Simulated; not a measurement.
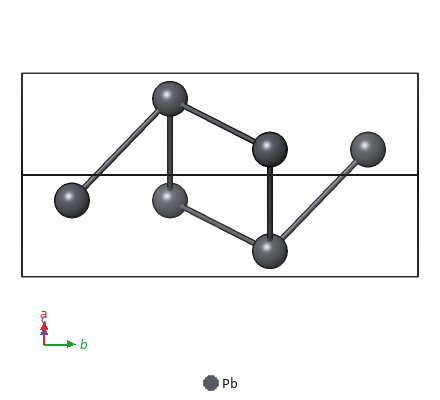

The structure, seen along [10-1]; the drawing may span several cells.

Structure (in its standard cell), the input geometry of an electronic-structure calculation (not necessarily at equilibrium); the starting structure was generated, so it need not be a known form of this composition:

```cif
data_structure
_symmetry_space_group_name_H-M 'C2/c'
_symmetry_Int_Tables_number 15
_cell_length_a 3.3463
_cell_length_b 8.7043
_cell_length_c 4.6896
_cell_angle_alpha 90.000
_cell_angle_beta 109.668
_cell_angle_gamma 90.000
_cell_volume 128.62
loop_
_atom_site_label
_atom_site_type_symbol
_atom_site_symmetry_multiplicity
_atom_site_Wyckoff_symbol
_atom_site_fract_x
_atom_site_fract_y
_atom_site_fract_z
_atom_site_occupancy
Pb1 Pb 4 e 0.00000 0.37389 0.75000 1
```

Question: Predict the [10-1] zone-axis pattern (200 kV, kinematic, B = 0.8 Å²).

Answer: The spots form a centred rectangular net whose two shortest vectors correspond to d = 4.35 Å and 2.16 Å, 75.6° apart. They are 0 2 0 (itself too weak to see) and 1 1 1. The pattern has symmetry 2mm. The lattice centring (C) removes all reflections that break h + k = 2n; reflections such as 0 2 0, 0 6 0, 2 -2 2 are allowed by the space group alone, but for these atoms absent or too weak to see.

Strongest reflections with d > 0.80 Å, one of each family (|F|² from tabulated Gaussian fits of the electron scattering factors, times a small damping for the curvature of the Ewald sphere):

```csv
hkl,d (Å),I (strongest = 100)
0 4 0,2.176,100
1 1 1,2.164,50
1 3 1,1.770,33
2 0 2,1.117,22
1 5 1,1.373,21
0 8 0,1.088,21
```

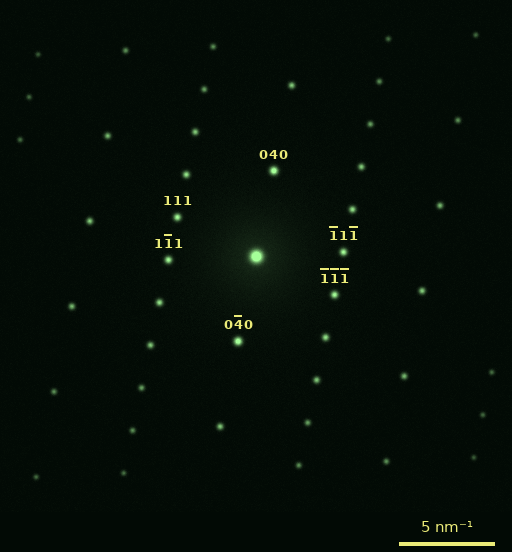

Calculated pattern, seen from the source side with [10-1] pointing towards the source.

The run behind this (2 atoms in its input) took 2.9 min of wall time on one thread of Intel Xeon Platinum 8259CL (Skylake/Cascade Lake). Launch command: `dft run input.yaml --threads 1 --pin off --max-ram 3584MiB --backend cpu --events-out ev --progress --plain --runs-dir out`. The host was shared with other jobs. The program was a development build.
